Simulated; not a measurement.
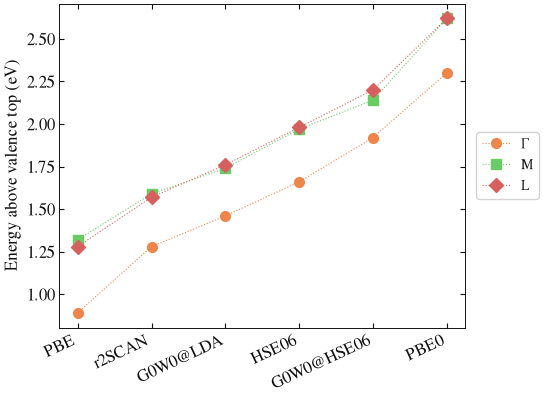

Lowest conduction level at each named k point, counted from the valence-band top at Γ, by several methods on one cell of Ga2AsP (ordered alloy on wurtzite lattice), space group P3m1 (No. 156), 4 atoms in the cell, relaxed with r2SCAN; a = 3.918 Å, c = 6.459 Å (hexagonal axes). All runs are without spin-orbit coupling and carry no moments.

**How do the methods rank at Γ?**

From low to high: PBE 0.89, r2SCAN 1.28, G0W0@LDA 1.46, HSE06 1.66, G0W0@HSE06 1.92, PBE0 2.30 eV.

**Do the methods agree on which of these conduction levels is lowest?**

Yes: all put it at Γ.

```
    method  program  Γ (eV)  M (eV)  L (eV)
       PBE  unnamed    0.89    1.32    1.28
    r2SCAN  unnamed    1.28    1.59    1.57
  G0W0@LDA  unnamed    1.46    1.74    1.76
     HSE06  unnamed    1.66    1.97    1.98
G0W0@HSE06  unnamed    1.92    2.14    2.20
      PBE0  unnamed    2.30    2.62    2.62
```

Settings. PBE: built-in PAW set, 12×12×4 k mesh, 420 eV cutoff, Fermi-Dirac smearing of 0.02 eV. r2SCAN: built-in PAW set, 12×12×4 k mesh, 500 eV cutoff, fixed occupations. G0W0@LDA: LDA, built-in PAW set, 6×6×2 k mesh, 420 eV cutoff, fixed occupations, G0W0 with empty bands 323, screening cutoff 140 eV and frequency treatment contour deformation. HSE06: built-in PAW set, 6×6×4 k mesh, 420 eV cutoff, fixed occupations. G0W0@HSE06: HSE06, built-in PAW set, 6×6×2 k mesh, 420 eV cutoff, fixed occupations, G0W0 with empty bands 323, screening cutoff 140 eV and frequency treatment contour deformation. PBE0: built-in PAW set, 6×6×4 k mesh, 420 eV cutoff, fixed occupations.

These are six of the 7 methods that were run on this cell. Spin-orbit coupling is left out, which matters for As. The cell was built by a generator and needn't be a form met in nature. r2SCAN, G0W0@LDA, HSE06, G0W0@HSE06 and PBE0: the PAW data sets were made with another functional. LDA, GGA and most meta-GGA functionals understate gaps. G0W0@LDA and G0W0@HSE06: the filled d shell of Ga makes GW gaps converge slowly, so they lie under their value at the basis limit. HSE06 and PBE0: the k mesh is thin for exact exchange. G0W0@LDA: the k mesh is coarse, so the values aren't converged. G0W0@LDA: the GW screening of so narrow a gap isn't settled on this k mesh. G0W0@HSE06: the k mesh is coarse, so the values aren't converged, least of all with exact exchange. The GW values are at finite bands, cutoffs and mesh, short of the basis limit.

Time and hardware: 6 timed runs behind this (inputs of 4 atoms) took 27 s to 8.7 min of wall time each (median 5.5 min), on 2 threads of Arm Neoverse N1 or Arm Neoverse V2. For example: PBE band structure, 27 s; r2SCAN single point, 41 s; HSE06 single point, 5.3 min; PBE0 single point, 5.6 min. Launch command of the longest: `dft run input.yaml --threads 2 --pin off --max-ram 3686MiB --backend cpu --events-out ev --progress --plain --runs-dir out`. Each time covers all that its run computed. The hosts were shared, and the program was a development build.
